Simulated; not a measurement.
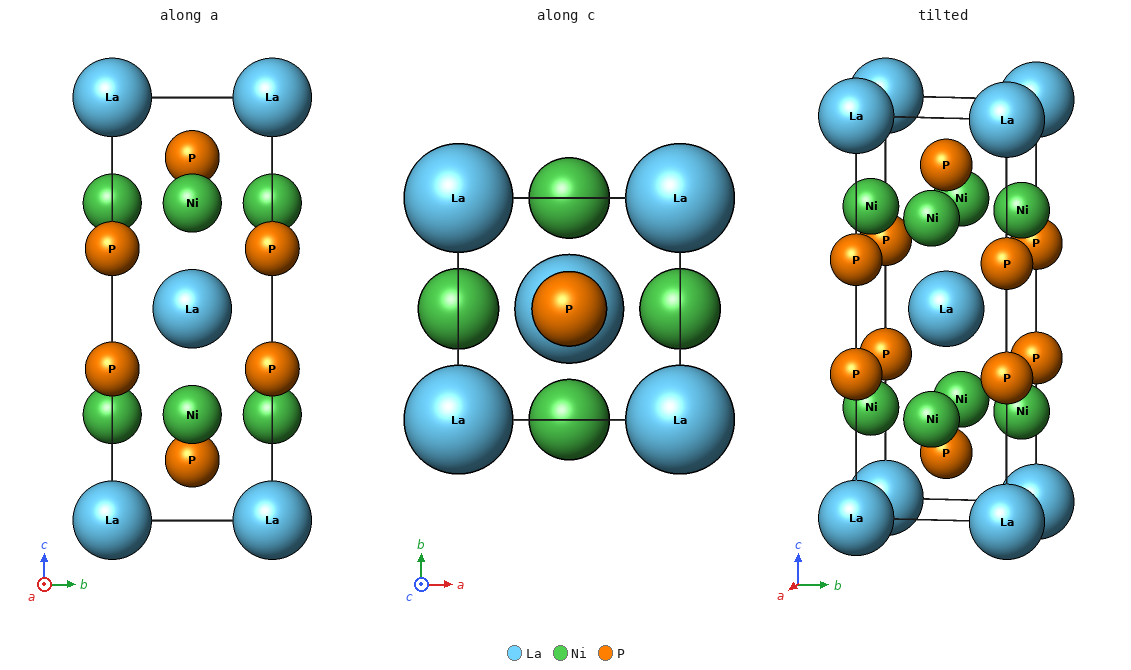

This spheres-only model is shown along the a axis, along the c axis and slightly off an axis. The parallelepiped is the conventional unit cell.

The cell is given by a = 3.91 Å, b = 3.91 Å, c = 10.33 Å, α = 90.00°, β = 90.00°, γ = 90.00°.

Find the formula by counting the atoms in the cell.

Answer. LaNi2P2. The cell holds 2 La, 4 Ni, 4 P, counting shared atoms by their share.

State the lattice type.

Answer. Body-centred tetragonal.

State the space group and its number.

Answer. I4/mmm (No. 139), with La on 2a, Ni on 4d and P on 4e.

Which textbook structure type do you recognise?

Answer. ThCr₂Si₂ type.

Provenance: a structure type known for this compound. It was relaxed at fixed volume with the program, DFT r2SCAN, scalar-relativistic, plane waves, PAW.

Timing: the r2SCAN fixed-volume relaxation behind this (5 atoms in its input) took 3.8 min on 4 threads of Arm Neoverse V2, with a peak memory of 1.3 GiB. The host was shared with other jobs. The program was a development build.
